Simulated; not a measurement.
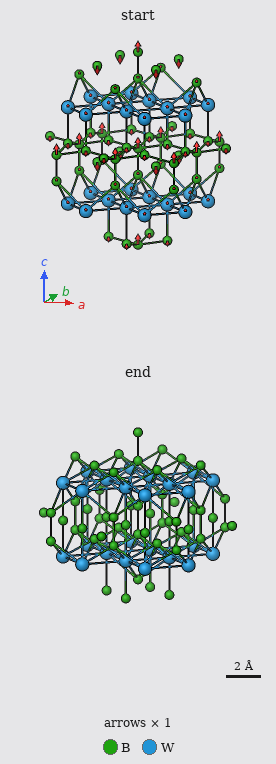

The structure of solid B5W2 (a generated structure, set up in P4mm) (coarse preliminary run) before (top) and after (bottom) a relaxation, at one scale. The red arrows give the displacements (the part carried along by the change of the cell is left out), at their true length.

The picture is a ball-and-stick view of the atoms within 5.8 Å of the atom that moves most (axes of the cell of the calculation), seen slightly off an axis.

Method: DFT PBE, scalar-relativistic, plane waves, PAW.

Input file:
```yaml
crystal:
  lattice:
    - [3.71052855, 0.0, 0.0]
    - [0.0, 3.71052855, 0.0]
    - [0.0, 0.0, 5.776891]
  atoms:
    - { symbol: B, position: [0.5, 0.0, 0.59727988] }
    - { symbol: B, position: [0.0, 0.5, 0.59727988] }
    - { symbol: B, position: [0.0, 0.0, 0.25937968] }
    - { symbol: B, position: [0.5, 0.5, 0.42525728] }
    - { symbol: B, position: [0.0, 0.0, 0.53331687] }
    - { symbol: W, position: [0.5, 0.0, 0.97258295] }
    - { symbol: W, position: [0.0, 0.5, 0.97258295] }
basis:
  ecutwfc: 420
kpoints:
  mp_grid: { grid: [6, 6, 4] }
hamiltonian:
  xc: pbe
scf:
  occupations: { method: gaussian, width: 0.1 }
  lower_state_search: "off"
output:
  forces: true
  stress: true
  eigenvalues: true
relax:
  adjacent_minimum: "off"
  f_tol: 0.04
  max_steps: 70
  cell: { stress_tol: 0.4 }
```

Run as
```bash
dft run input.yaml --threads 1 --pin off --max-ram 2560MiB --backend cpu --events-out ev --progress --plain --runs-dir out
```

Q: Describe what moved and what it gained.

A: After 11 accepted moves (13 points after the start) the energy has fallen by 714 meV per atom. Largest force component: 4 eV/Å at the start, 0.02 eV/Å at the end. Pressure: −7.68 GPa at the start and 0.01 GPa at the end. The line search rejected the trial step at point 9 of the run, counted from 0. The SCF was repeated once at an unchanged geometry on a basis and grid sized afresh for the cell, which shifted the energy by 0.7 meV per atom at most. The largest move relative to the cell is that of B5, 0.71 Å along +c. By element the largest moves are B 0.71 Å, W 0.22 Å. The volume changes by −12.9 %, with a = b 3.711 → 3.966 Å (+6.9 %), c 5.777 → 4.405 Å (−23.8 %). Among the contacts that change: B1–W6 3.609 → 2.152 Å, B4–W6 3.206 → 2.305 Å, B5–W6 3.143 → 2.457 Å, B1–B3 2.693 → 2.180 Å. New bonds form: B1–W6 (3.61 → 2.15 Å), B2–W7 (3.61 → 2.15 Å), B4–W6 (3.21 → 2.30 Å), B4–W7 (3.21 → 2.30 Å). Bond angles that change, for instance: W6–B3–W6 96.5° → 115.7°, W6–B3–W7 63.7° → 73.5°, B5–B3–W6 131.8° → 122.2°. The space group stays P4mm (No. 99). Cost: 91 s on 1 thread of Arm Neoverse V2 (shared host), peak memory 0.33 GiB.
